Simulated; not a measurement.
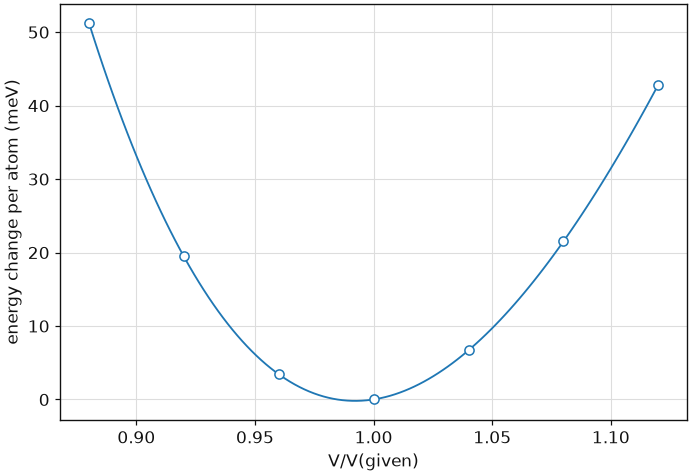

The picture above shows the energy change per atom against V/V(given) for Ge, space group Im-3m (No. 229).

Starting cell:
```cif
data_structure
_symmetry_space_group_name_H-M 'P 1'
_symmetry_Int_Tables_number 1
_cell_length_a 3.0362
_cell_length_b 3.0362
_cell_length_c 3.0362
_cell_angle_alpha 109.471
_cell_angle_beta 109.471
_cell_angle_gamma 109.471
_cell_volume 21.55
loop_
_atom_site_label
_atom_site_type_symbol
_atom_site_fract_x
_atom_site_fract_y
_atom_site_fract_z
_atom_site_occupancy
Ge1 Ge 0.00000 0.00000 0.00000 1
```

Method: plane-wave DFT, scalar-relativistic PAW made under PBE with cores redone for the functional, no dispersion; the given relaxed cell is scaled uniformly, energy at zero smearing counts from the unscaled cell, pressure at the given Fermi-Dirac smearing is positive in compression. Level: BLYP, no spin polarisation.

wave cutoff 420 eV; smearing width 0.1 eV; k mesh 14×14×14.

V(given) is 21.55 Å³/atom.

This calculation gives: equilibrium volume 21.38 Å³/atom and bulk modulus 48.5 GPa.

Now the level changes from BLYP to RPBE, each curve being scaled from that level's own relaxed cell. The second calculation uses k mesh 15×15×15. Predict the effect.

The equilibrium volume falls from 21.38 to 19.65 Å³/atom (−8.1 %) and the bulk modulus rises from 48.5 to 57.6 GPa (+19 %).

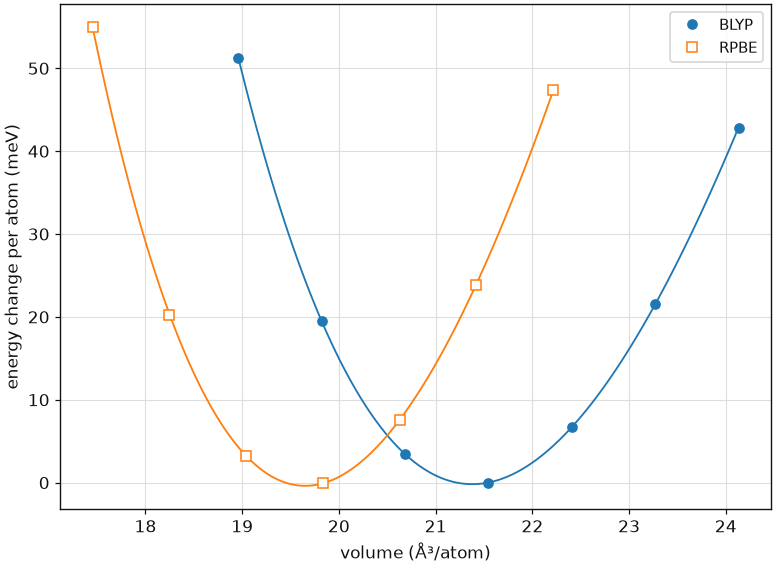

The two results together.

V0 and the bulk modulus come from third-order Birch–Murnaghan fits.

Wall-clock times: RPBE equation of state (7 runs), 0.64 to 1.1 s each on 2 threads of Arm Neoverse V2; BLYP equation of state (7 runs), 0.67 to 1.1 s each on 2 threads (processor not recorded). Each time covers all that its run computed. Some hosts were shared, so the times are rough. The program was a development build.
